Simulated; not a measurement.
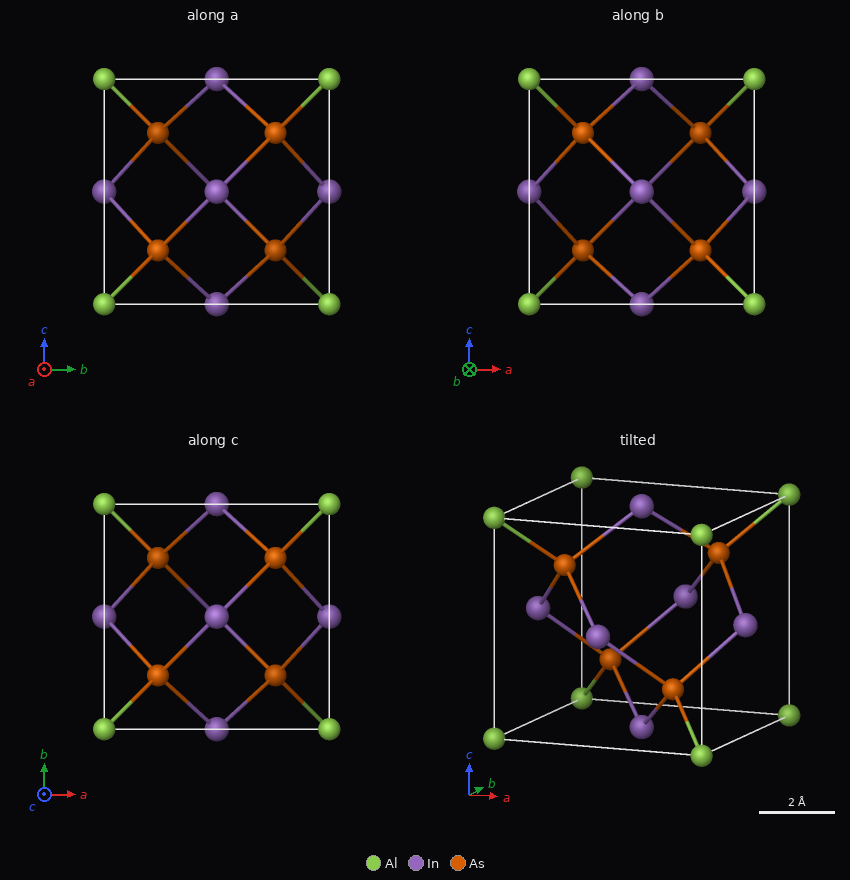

The image is a ball-and-stick drawing of a crystal, viewed along the a axis, along the b axis, along the c axis and slightly off an axis. The frame is the conventional unit cell; atoms at its boundary are shown with their periodic copies.

Lattice parameters: a = 6.0642 Å, b = 6.0642 Å, c = 6.0642 Å, α = 90.000°, β = 90.000°, γ = 90.000°.

Q: Transcribe the picture into a CIF with its space group and independent sites, with free fractional coordinates to two decimals.

A:
```cif
data_structure
_symmetry_space_group_name_H-M 'P -4 3 m'
_symmetry_Int_Tables_number 215
_cell_length_a 6.0642
_cell_length_b 6.0642
_cell_length_c 6.0642
_cell_angle_alpha 90.000
_cell_angle_beta 90.000
_cell_angle_gamma 90.000
_cell_volume 223.01
loop_
_atom_site_label
_atom_site_type_symbol
_atom_site_symmetry_multiplicity
_atom_site_Wyckoff_symbol
_atom_site_fract_x
_atom_site_fract_y
_atom_site_fract_z
_atom_site_occupancy
Al1 Al 1 a 0.00 0.00 0.00 1
In1 In 3 c 0.50 0.50 0.00 1
As1 As 4 e 0.76 0.76 0.76 1
```

The structure comes from a structure type filled with these elements by a generator (whether the compound takes this form wasn't checked). Earlier steps of the study, as a rule a relaxation of our own, may have changed the cell and positions, so they can lie some per cent off the listed ones. It went into a calculation with the program.

Time and hardware: the PBE single point behind this (8 atoms in its input) took 73 s of wall time on 4 threads of Arm Neoverse V1, with a peak memory of 1.2 GiB. The command was `dft run input.yaml --threads 4 --pin off --max-ram 8192MiB --backend cpu --events-out ev --progress --plain --runs-dir out`. The host was shared, and the program was a development build.
